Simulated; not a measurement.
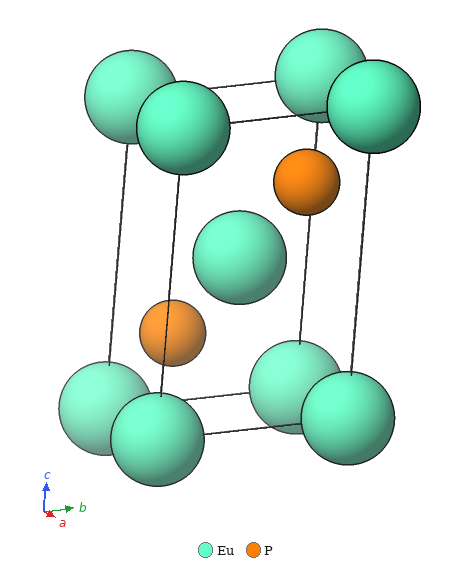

Spheres-only drawing of the structure, looking slightly off an axis. Atoms at the boundary of the cell (the run's own, in a reduced setting) (the box) are drawn once for each face, edge or corner they touch.

```
CELL_PARAMETERS angstrom
0.00000 2.80928 -2.80928
-2.80928 2.80928 0.00000
2.80928 5.61856 2.80928
ATOMIC_POSITIONS crystal
Eu 0.00000 0.00000 0.00000
Eu 0.50000 0.50000 0.50000
P 0.75000 0.75000 0.75000
P 0.25000 0.25000 0.25000
```

All computed values are from DFT, PAW plane waves, PBE. Settings: a 420 eV plane-wave basis, k-points about 0.31 Å⁻¹ apart, Fermi-Dirac smearing of 0.1 eV, collinear spins. The state is antiferromagnetic.

Question: What net charge does each kind of atom have (Bader)?

Answer: Eu +1.40 e; P -1.40 e.

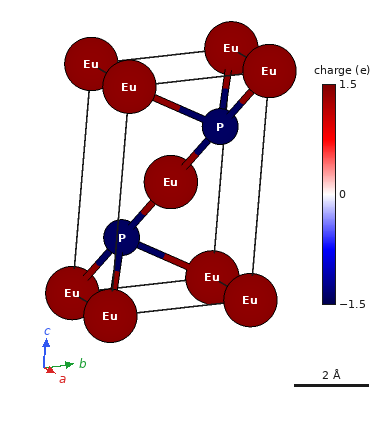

The atoms coloured by those charges.

About the cell: it is a generated cell, made by putting these elements into a known structure type (the compound may or may not exist in this form), and it is unrelaxed. The program was used for an electronic-structure calculation on it.

At this level of theory the cell isn't at rest (compressed, at 10 GPa), so its distances can differ from those at equilibrium, the more so the softer the solid, and its magnetic state may change on relaxation.

Timing: the run behind this (4 atoms in its input) took 64 s of wall time on one thread (processor not recorded). The program was a development build.
